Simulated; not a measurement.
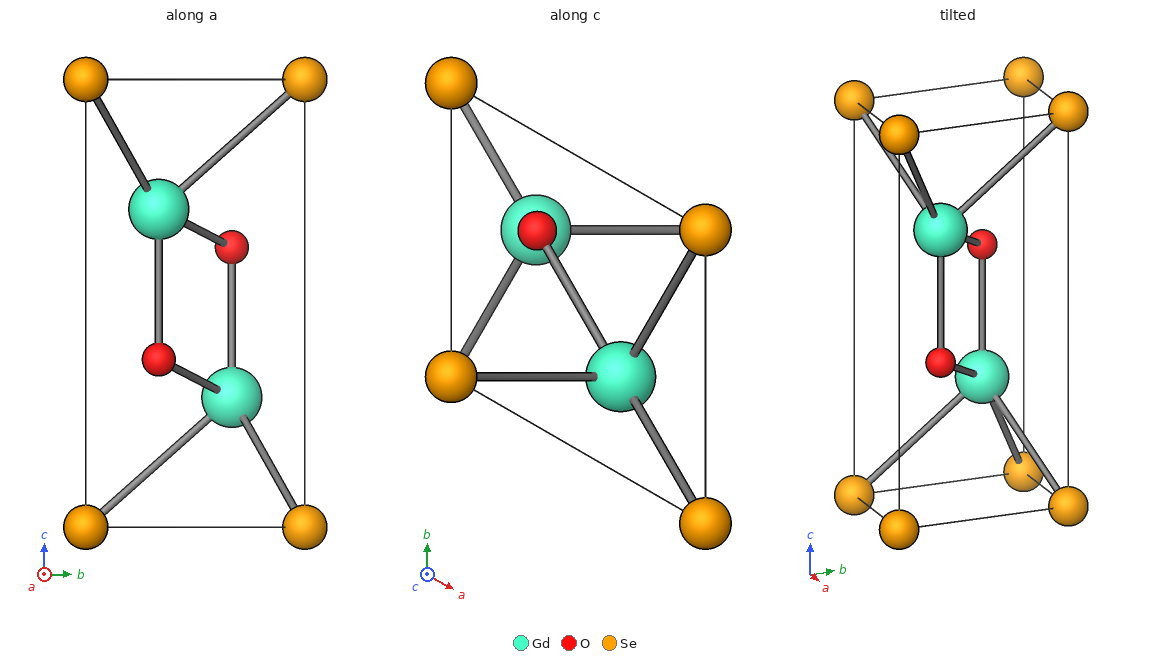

Ball-and-stick drawing of the structure, looking along the a axis, along the c axis and slightly off an axis. The lines enclose the unit cell; boundary atoms appear with their images.

Count the atoms and give the formula.

Answer. Gd$_{2}$SeO$_{2}$. The cell holds 2 Gd, 1 Se, 2 O, counting shared atoms by their share.

Describe the connectivity.

Answer. The bonds build a three-dimensional framework.

If the small displacements are ignored, what structure is it?

Answer. It is a distorted form of a primitive hexagonal structure, space group P-3m1 (No. 164) within 0.25 Å: La₂O₂S type.

Provenance: a structure type known for this compound. The cell was then strained or its atoms displaced on purpose. It went into a calculation with the program.

The PBE single point with spin-orbit coupling behind this (5 atoms in its input) took 3.8 min of wall time on 4 threads of Arm Neoverse V1, with a peak memory of 3.4 GiB. The host was shared, so the time is rough. The program was a development build.
